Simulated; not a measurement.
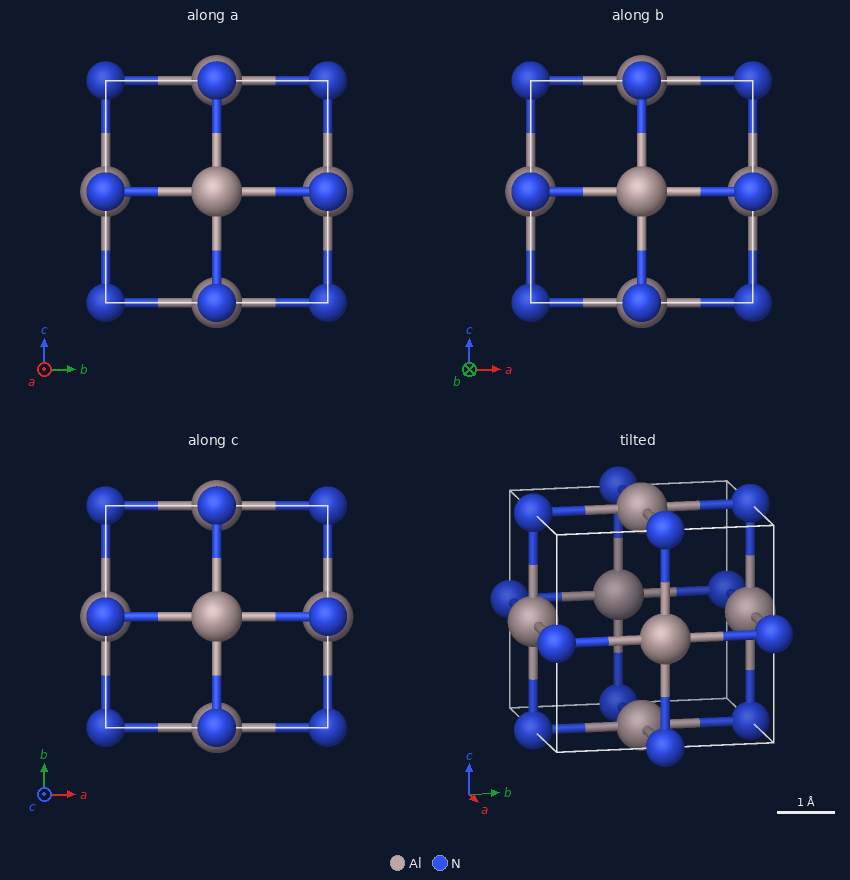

We look at a ball-and-stick model of the crystal along the a axis, along the b axis, along the c axis and slightly off an axis. The wireframe shows the conventional unit cell.

Lattice parameters: a = 3.9470 Å, b = 3.9470 Å, c = 3.9470 Å, α = 90.000°, β = 90.000°, γ = 90.000°.

Record the structure as a CIF with its space group and independent sites.

```cif
data_structure
_symmetry_space_group_name_H-M 'P m -3 m'
_symmetry_Int_Tables_number 221
_cell_length_a 3.9470
_cell_length_b 3.9470
_cell_length_c 3.9470
_cell_angle_alpha 90.000
_cell_angle_beta 90.000
_cell_angle_gamma 90.000
_cell_volume 61.49
loop_
_atom_site_label
_atom_site_type_symbol
_atom_site_symmetry_multiplicity
_atom_site_Wyckoff_symbol
_atom_site_fract_x
_atom_site_fract_y
_atom_site_fract_z
_atom_site_occupancy
Al1 Al 3 c 0.5000 0.5000 0.0000 1
N1 N 3 d 0.0000 0.0000 0.5000 1
```

Its origin is a structure type filled with these elements by a generator (whether the compound takes this form wasn't checked). A relaxation with the program, DFT PBE, scalar-relativistic, plane waves, PAW gave the geometry drawn.

Run time: the PBE cell relaxation behind this (6 atoms in its input) took 29 s (wall time) on one thread of Arm Neoverse V1, with a peak memory of 0.34 GiB. Launch command: `dft run input.yaml --threads 1 --pin off --max-ram 2048MiB --backend cpu --events-out ev --progress --plain --runs-dir out`. The host was shared, so the time is rough. The program was a development build.
